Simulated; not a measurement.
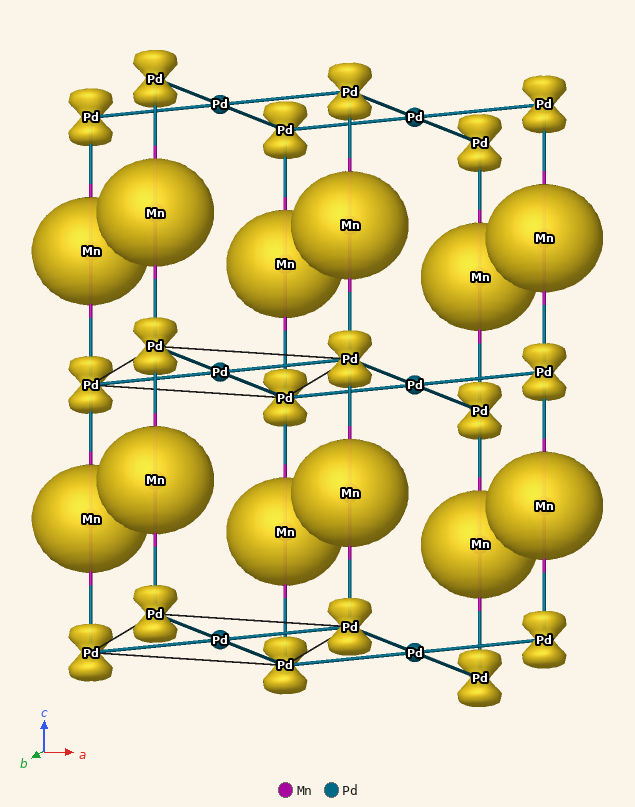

The picture shows: MnPd2. Isosurfaces of the magnetisation density (up minus down) at +0.15 (yellow) and −0.15 e/Å³ (cyan), seen at an oblique angle. Sticks mark near contacts.

Space group P4/mmm; a structure generated by program, which may or may not match a known phase; spin-polarised.

All numbers below come from an electronic-structure code, DFT PBE, scalar-relativistic, plane waves, PAW.

The density is the valence pseudo-density of a PAW calculation; it isn't the true density close to the nuclei.

```cif
data_structure
_symmetry_space_group_name_H-M 'P 1'
_symmetry_Int_Tables_number 1
_cell_length_a 3.6448
_cell_length_b 3.6448
_cell_length_c 4.8561
_cell_angle_alpha 90.000
_cell_angle_beta 90.000
_cell_angle_gamma 90.000
_cell_volume 64.51
loop_
_atom_site_label
_atom_site_type_symbol
_atom_site_fract_x
_atom_site_fract_y
_atom_site_fract_z
_atom_site_occupancy
Mn1 Mn 0.00000 0.00000 0.50000 1
Pd1 Pd 0.00000 0.00000 0.00000 1
Pd2 Pd 0.50000 0.50000 0.00000 1
```

> Which atoms carry the moments, and with what signs?

The largest spin moments sit on Mn: +4.1 μB in one cell of 3 atoms, with smaller moments on other sites: Pd (up to +0.25 μB): parallel main moments, as the calculation's own cell holds one site of this kind. The cell of the calculation (3 atoms) carries 5.0 μB of net spin moment. Only one sign reaches the isovalue.

Time and hardware: the PBE cell relaxation behind this (3 atoms in its input) took 56 s of wall time on 4 threads of Arm Neoverse V1, with a peak memory of 0.8 GiB. Launch command: `dft run input.yaml --threads 4 --pin off --max-ram 8192MiB --backend cpu --events-out ev --progress --plain --runs-dir out`. The host was shared, so the time is rough. The program was a development build.
